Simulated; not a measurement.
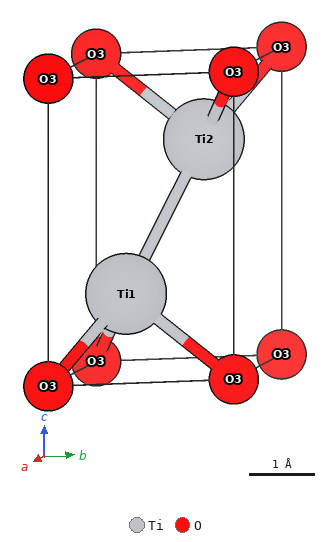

The structure as given in the input (ball-and-stick view of the cell of the calculation, seen slightly off an axis; atoms are numbered from 1 in the order of the input).

# Ti₂O: one change and its effect

System: Ti₂O (P-3m1, 3 atoms in the cell).
Method of run 1: DFT, PBE, PAW with the program's default frozen-core files, scalar-relativistic, no spin polarisation.

Text and figures count atoms from 1; the logs count them from 0 in places.

### Input, run 1
```yaml
crystal:
  lattice:
    - [2.9792574514, 0.0, 0.0]
    - [-1.4896287257, 2.5801126373, 0.0]
    - [0.0, 0.0, 4.8042344441]
  atoms:
    - { symbol: Ti, position: [0.6666666667, 0.3333333333, 0.2661325809] }
    - { symbol: Ti, position: [0.3333333333, 0.6666666667, 0.7338674191] }
    - { symbol: O, position: [0.0, 0.0, 0.0] }
kpoints:
  mp_grid: { grid: [14, 14, 8] }
scf:
  occupations: { method: fermi_dirac, width: 0.05 }
hamiltonian:
  xc: pbe
  pseudopotentials: { kind: paw }
output:
  forces: true
  stress: true
  eigenvalues: true
  populations: true
```

Launched with:
```bash
dft run input.yaml --threads 1 --pin off --max-ram 3072MiB --backend cpu --events-out ev --progress --plain --runs-dir out
```

Hardware: 1 thread of Intel Xeon (Sapphire Rapids), 64 GiB of memory available, shared host.

### Output, shortened to warnings, some set-up lines, iterations and results (run 1)
```
Basis set: ecut = 420 eV, 701 PW (Γ), exchange–correlation on 40×40×72 points (8 copies of the dense FFT grid, shifted against one another)
Symmetry: 12 space group operations
k-points: 168 of 1568
Initial density: superposition of atomic densities (neutral atoms: chi_scale 0, normalization atom), corrected by the library's trained network
[...]
SCF iter   1: F=—  HF=-5569.712449 eV  |F-HF|=—  |Δ(HF+E_count)|=         —  Δρ=7.20e-3  dr2=1.81e-2  ethr=1.77e-3  ⟨swp⟩=4.2  Hψ=11959  notcnv=0
SCF iter   2: F=—  HF=-5569.710431 eV  |F-HF|=—  |Δ(HF+E_count)|=   2.02e-3  Δρ=4.17e-3  dr2=8.17e-3  ethr=6.02e-5  ⟨swp⟩=1.0  Hψ=4536  notcnv=0
SCF iter   3: F=—  HF=-5569.709071 eV  |F-HF|=—  |Δ(HF+E_count)|=   1.36e-3  Δρ=8.89e-4  dr2=7.01e-4  ethr=2.72e-5  ⟨swp⟩=2.0  Hψ=3704  notcnv=0
SCF iter   4: F=—  HF=-5569.708892 eV  |F-HF|=—  |Δ(HF+E_count)|=   1.79e-4  Δρ=3.60e-4  dr2=9.42e-5  ethr=2.34e-6  ⟨swp⟩=2.0  Hψ=4164  notcnv=0
SCF iter   5: F=—  HF=-5569.708891 eV  |F-HF|=—  |Δ(HF+E_count)|=   1.13e-6  Δρ=1.04e-4  dr2=3.86e-6  ethr=3.14e-7  ⟨swp⟩=2.0  Hψ=4079  notcnv=0
SCF iter   6: F=—  HF=-5569.708890 eV  |F-HF|=—  |Δ(HF+E_count)|=   3.41e-7  Δρ=2.25e-5  dr2=1.81e-7  ethr=1.29e-8  ⟨swp⟩=2.2  Hψ=4253  notcnv=0
SCF iter   7: F=-5569.708890 eV  HF=-5569.708890 eV  |F-HF|=2.27e-9  |Δ(HF+E_count)|=   1.22e-8  Δρ=4.64e-6  dr2=7.62e-9  ethr=3.33e-10  ⟨swp⟩=4.5  Hψ=10697  notcnv=0
SCF 1 converged in 7 iterations: F = -5569.708890 eV  dr2 = 7.62e-9
SCF converged after 7 iterations
Free energy (F): -5569.708890 eV
Harris-Foulkes:  -5569.708890 eV  (|F-HF|=2.27e-9)
Internal energy: -5569.700380 eV  (E = F + TS)
E sigma→0 (E₀):  -5569.704635 eV
Entropy (-TS):   -0.008511 eV (-2.837 meV/atom)
Fermi energy:    15.084450 eV
--- Per-component energies (eV) ---
  E_band       = -268.782563
  E_kinetic    = 722.448519
  E_local      = -1781.085903  (includes V_loc(G=0)·N_el)
  E_nonlocal   = 63.047323
  E_hartree    = 721.901661
  E_xc         = -270.342975
  E_vxc        = -340.358064  (∫ρ·V_xc dr)
  E_paw        = -2252.890093  (= ΣΔE_a)
  E_vpaw       = -376.642758  (= ΣTr[D̂ρ^β])
  E_aug_tail   = 0.002657  (compensation charges beyond the density's cutoff)
  E_ewald      = -2772.781568
  E_smearing   = -0.008511  (= −TS)
  E_closure    = -0.000000  (closes the sum)
  Σ components = -5569.708890   (vs F -5569.708890, Δ=0.00e0)
--- Forces (eV/Å), atoms counted from 1 ---
  atom   1  Ti     0.00000000     0.00000000     0.00004692
  atom   2  Ti     0.00000000    -0.00000000    -0.00004692
  atom   3  O      0.00000000    -0.00000000     0.00000000
  max |Σ_I F_I| component: 9.25e-18 eV/Å
--- Stress (GPa, compression-positive) ---
        0.006928       0.000000      -0.000000
       -0.000000       0.006928      -0.000000
       -0.000000       0.000000       0.005913
  P = ⅓ Tr σ = 0.0066 GPa (0.066 kbar)
--- Löwdin populations: 3 sites ---
  site symbol       q [e]
     0     Ti     11.5152
     1     Ti     11.5152
     2      O      6.7166
  spilling = 0.008432 (of n_electrons = 30.000000)
```

For run 2 the input was changed thus:
```diff
+  hubbard: { sites: [{ species: Ti, l: d, u_eff: 8.0 }], double_counting: fll }
```

How does run 2 compare with run 1?

The total energies belong to different models, so their difference says nothing on which is more stable or more accurate. The pressure goes from 0.01 to 42.19 GPa. The largest force goes from 0.000 to 1.789 eV/Å. The SCF takes 39 iterations against 7. On the same kind of shared host run 2 took about 12 times as long. The two runs start from different initial densities, which also moves the count.

### Output, shortened to warnings, some set-up lines, iterations and results (run 2)
```
Basis set: ecut = 420 eV, 701 PW (Γ), exchange–correlation on 40×40×72 points (8 copies of the dense FFT grid, shifted against one another)
Symmetry: 12 space group operations
k-points: 168 of 1568
Initial density: superposition of atomic densities (chi_scale 0.1, normalization cell, long waves of neutral atoms under a Hubbard term (reshape's long-wave potential 0.13 eV rms, cloud 2.26 Å wide))
[...]
SCF iter   1: F=—  HF=-5555.820896 eV  |F-HF|=—  |Δ(HF+E_count)|=         —  Δρ=1.09e-1  dr2=1.06e1  ethr=3.10e-3  ⟨swp⟩=4.2  Hψ=12260  notcnv=0
SCF iter   2: F=—  HF=-5554.554045 eV  |F-HF|=—  |Δ(HF+E_count)|=    1.27e0  Δρ=4.89e-2  dr2=3.56e0  ethr=3.10e-3  ⟨swp⟩=2.2  Hψ=6424  notcnv=0
SCF iter   3: F=—  HF=-5553.972007 eV  |F-HF|=—  |Δ(HF+E_count)|=   5.82e-1  Δρ=3.11e-2  dr2=1.05e0  ethr=3.10e-3  ⟨swp⟩=2.0  Hψ=6060  notcnv=0
SCF iter   4: F=—  HF=-5553.812952 eV  |F-HF|=—  |Δ(HF+E_count)|=   1.59e-1  Δρ=1.52e-2  dr2=4.81e-2  ethr=3.10e-3  ⟨swp⟩=2.4  Hψ=5619  notcnv=0
SCF iter   5: F=—  HF=-5553.990694 eV  |F-HF|=—  |Δ(HF+E_count)|=   1.78e-1  Δρ=1.87e-2  dr2=5.90e-2  ethr=1.60e-4  ⟨swp⟩=2.5  Hψ=6252  notcnv=0
[... 30 lines ...]
SCF iter  36: F=—  HF=-5555.735192 eV  |F-HF|=—  |Δ(HF+E_count)|=   7.72e-6  Δρ=7.94e-5  dr2=3.20e-6  ethr=1.32e-7  ⟨swp⟩=2.1  Hψ=11411  notcnv=0
SCF iter  37: F=—  HF=-5555.735191 eV  |F-HF|=—  |Δ(HF+E_count)|=   9.60e-7  Δρ=1.40e-5  dr2=5.70e-8  ethr=3.33e-10  ⟨swp⟩=3.6  Hψ=12688  notcnv=0
SCF iter  38: F=-5555.735191 eV  HF=-5555.735191 eV  |F-HF|=1.96e-9  |Δ(HF+E_count)|=   1.22e-8  Δρ=2.71e-6  dr2=2.12e-9  ethr=1.90e-10  ⟨swp⟩=2.9  Hψ=10474  notcnv=0
SCF iter  39: F=-5555.735191 eV  HF=-5555.735191 eV  |F-HF|=1.96e-9  |Δ(HF+E_count)|=    0.00e0  Δρ=2.71e-6  dr2=2.11e-9  ethr=7.05e-12  ⟨swp⟩=1.8  Hψ=10292  notcnv=0
SCF 1 converged in 39 iterations: F = -5555.735191 eV  dr2 = 2.11e-9
SCF converged after 39 iterations
Free energy (F): -5555.735191 eV
Harris-Foulkes:  -5555.735191 eV  (|F-HF|=1.96e-9)
Internal energy: -5555.731233 eV  (E = F + TS)
E sigma→0 (E₀):  -5555.733212 eV
Entropy (-TS):   -0.003958 eV (-1.319 meV/atom)
Fermi energy:    16.264844 eV
--- Per-component energies (eV) ---
  E_band       = -252.970615
  E_kinetic    = 730.398412
  E_local      = -1800.538312  (includes V_loc(G=0)·N_el)
  E_nonlocal   = 68.366273
  E_hartree    = 737.705399
  E_xc         = -271.024318
  E_vxc        = -341.130986  (∫ρ·V_xc dr)
  E_hubbard    = 7.518610  (on-site DFT+U / exact-exchange correction)
  E_vhub       = -6.231421  (the Hubbard potential's part of the band-sum identity)
  E_paw        = -2255.378485  (= ΣΔE_a)
  E_vpaw       = -379.248196  (= ΣTr[D̂ρ^β])
  E_aug_tail   = 0.002758  (compensation charges beyond the density's cutoff)
  E_ewald      = -2772.781568
  E_smearing   = -0.003958  (= −TS)
  E_closure    = 0.000000  (closes the sum)
  Σ components = -5555.735191   (vs F -5555.735191, Δ=0.00e0)
--- Forces (eV/Å), atoms counted from 1 ---
  atom   1  Ti    -0.00000000    -0.00000000    -1.78904863
  atom   2  Ti     0.00000000     0.00000000     1.78904863
  atom   3  O     -0.00000000     0.00000000     0.00000000
  max |Σ_I F_I| component: 1.05e-30 eV/Å
--- Stress (GPa, compression-positive) ---
       40.468563       0.000000       0.000000
        0.000000      40.468563      -0.000000
        0.000000       0.000000      45.630521
  P = ⅓ Tr σ = 42.1892 GPa (421.892 kbar)
Occupation matrices written to [file]
--- Löwdin populations: 3 sites ---
  site symbol       q [e]
     0     Ti     11.3968
     1     Ti     11.3968
     2      O      6.9053
  spilling = 0.010037 (of n_electrons = 30.000000)
```

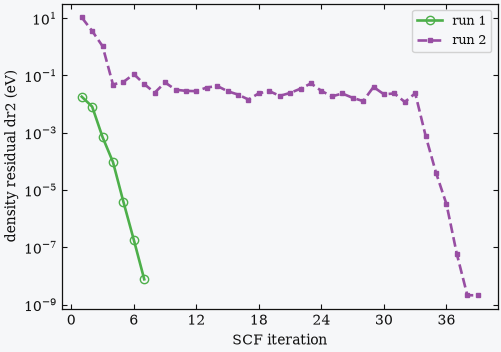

Convergence of the two runs: density residual dr2 against the SCF iteration. Run 1 takes 7 iterations in all, and run 2 takes 39.

### The two runs side by side

```csv
quantity,run 1,run 2
outcome,converged,converged
free energy per atom (eV),−1856.5696,−1851.9117
"energy per atom, smearing taken to zero (eV)",−1856.5682,−1851.9111
pressure (GPa),0.01,42.19
largest force (eV/Å),0.000,1.789
SCF iterations,7,39
irreducible k-points,168,168
plane waves at Γ,701,701
wall time (shared host),5.2 s,64 s
```

For run 2: The cell is under a pressure of 42 GPa at this level, so it is not at its volume of zero pressure.
